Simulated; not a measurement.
System: Pd, space group Im-3m (No. 229).

The given structure:
```
CELL_PARAMETERS angstrom
-1.58023 1.58023 1.58023
1.58023 -1.58023 1.58023
1.58023 1.58023 -1.58023
ATOMIC_POSITIONS crystal
Pd 0.00000 0.00000 0.00000
```

One of the inputs:
```
crystal:
  lattice:
    - [-1.558870889, 1.558870889, 1.558870889]
    - [1.558870889, -1.558870889, 1.558870889]
    - [1.558870889, 1.558870889, -1.558870889]
  atoms:
    - { symbol: Pd, position: [0.0, 0.0, 0.0], spin: 0.5 }
hamiltonian:
  xc: revpbe
  pseudopotentials:
    kind: paw
    paw:
      Pd: "pseudopotentials/Pd.paw"
basis:
  ecutwfc: 420
  fft_grid_basis: typed
kpoints:
  mp_grid: { grid: [16, 16, 16], shift: [0, 0, 0] }
magnetization:
  spin_polarized: true
scf:
  occupations: { method: fermi_dirac, width: 0.05 }
  lower_state_search: "off"
output:
  stress: true
```

How it was computed, with an electronic-structure code: plane-wave DFT, scalar-relativistic PAW made under PBE with cores redone for the functional, no dispersion; the given relaxed cell is scaled uniformly, energy at zero smearing counts from the unscaled cell, pressure at the given Fermi-Dirac smearing is positive in compression. Level: revPBE, spin-polarised. The state reached is without moments.

wave cutoff 420 eV; smearing width 0.05 eV; k mesh 16×16×16.

V(given) is 15.78 Å³/atom.

Predict the energy change per atom and pressure against V/V(given). The V/V(given) takes the values 0.88, 0.92, 0.96, 1.00, 1.04, 1.08, 1.12.

A third-order Birch–Murnaghan fit gives V0 = 15.77 Å³/atom, B0 = 150 GPa and B′ = 5.6. The energy change per atom is 139 meV at V/V(given) 0.88 and 84 meV at 1.12; the lowest computed point is at V/V(given) 1.00 (0 meV). The pressure falls from 27.11 GPa at V/V(given) 0.88 to −12.34 GPa at 1.12, and changes sign near 1.00.

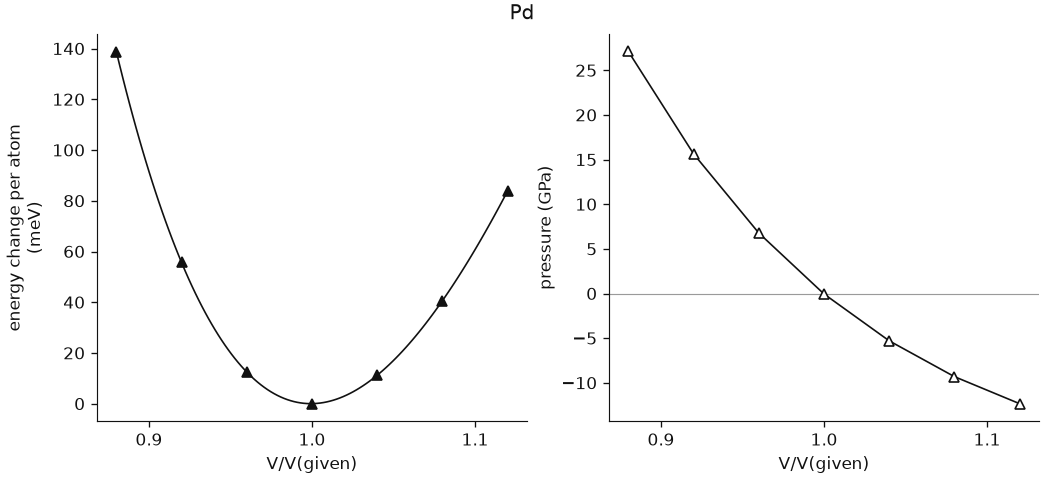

Limits of the calculation: search for a lower magnetic state is off.

Run times: 7 timed runs behind this (revPBE equation of state) needed 3.4 to 6.2 s of wall time each (median 3.7 s), on 2 threads of Arm Neoverse V1. The hosts were shared, so the times are rough. The program was a development build.
